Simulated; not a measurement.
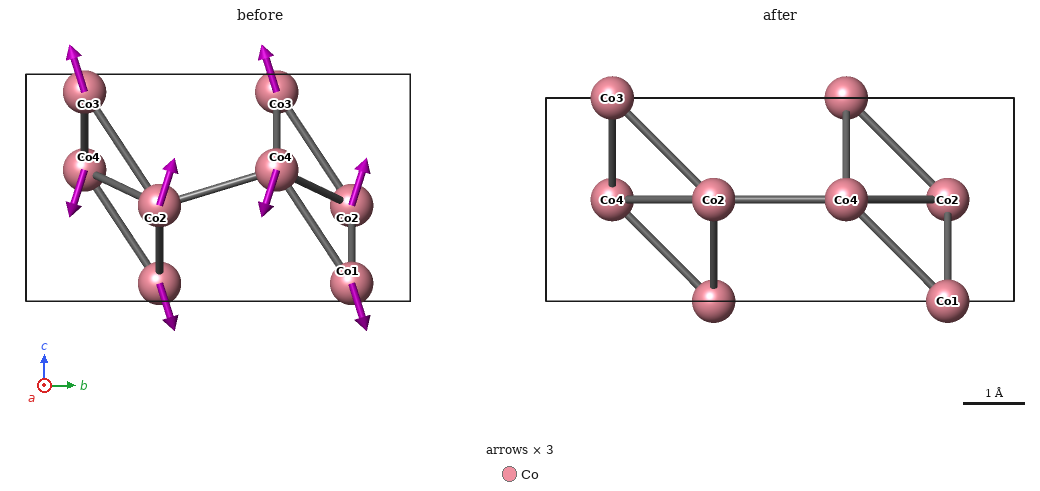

The structure of a crystal of Co (built on the alpha-gallium_64 type) (coarse preliminary run) before (left) and after (right) a relaxation, at one scale. The purple arrows give the displacements (the part carried along by the change of the cell is left out), magnified 3 times.

Style: ball-and-stick. Shown: the conventional cell (2 times the calculation's cell), along the a axis. Lengths and directions refer to the drawn axes.

Case: alpha-gallium type (Cmce, No. 64).

Level of theory: DFT PBEsol, scalar-relativistic, plane waves, PAW.

Input file:
```yaml
crystal:
  lattice:
    - [1.8880756888, -3.1999381528, 0.0]
    - [1.8880756888, 3.1999381528, 0.0]
    - [0.0, 0.0, 3.7811743028]
  atoms:
    - { symbol: Co, position: [0.1525, 0.8475, 0.0785], spin: 1.68 }
    - { symbol: Co, position: [0.6525, 0.3475, 0.4215], spin: 1.68 }
    - { symbol: Co, position: [0.8475, 0.1525, 0.9215], spin: 1.68 }
    - { symbol: Co, position: [0.3475, 0.6525, 0.5785], spin: 1.68 }
basis:
  ecutwfc: 420
kpoints:
  mp_grid: { grid: [6, 6, 4] }
hamiltonian:
  xc: pbesol
scf:
  occupations: { method: gaussian, width: 0.1 }
  lower_state_search: "off"
output:
  forces: true
  stress: true
  eigenvalues: true
  populations: true
magnetization:
  spin_polarized: true
relax:
  adjacent_minimum: "off"
  f_tol: 0.04
  max_steps: 70
  cell: { stress_tol: 0.4 }
```

### Summarise the run.

After 11 accepted moves (14 points after the start) the energy has fallen by 1.421 eV per cell of the calculation. Largest force component: 0.73 eV/Å at the start, 0.0035 eV/Å at the end. The pressure goes from 19.32 to 0.00 GPa. At 3 points the geometry stayed and the basis and grid were re-selected for the new cell (energy shift of 0.132 eV per cell of the calculation at most each time). The largest moves relative to the cell, 0.28 Å, are those of Co1, Co2, Co3 and Co4. Co4 goes roughly along −c. The drawn cell changes as follows: a 3.776 → 3.419 Å (−9.4 %), b 6.400 → 7.794 Å (+21.8 %), c 3.781 → 3.385 Å (−10.5 %); the volume changes by −1.3 %. Near-neighbour distances that change, for instance: Co1–Co2 3.120 → 2.406 Å, Co1–Co3 2.040 → 2.209 Å, Co1–Co4 2.265 → 2.391 Å, Co1–Co2 (another image) 2.291 → 2.406 Å. New near contacts form: Co1–Co2 (3.12 → 2.41 Å), Co3–Co4 (3.12 → 2.41 Å). The space group (tolerance 0.01 Å) goes from Cmce (No. 64) to Fmmm (No. 69).

Limits of the set-up: the k-point mesh may be coarse for a cell with partly filled bands.

Time and hardware: the PBEsol cell relaxation behind this (4 atoms in its input) needed 69 s on one thread (processor not recorded). The program was a development build.
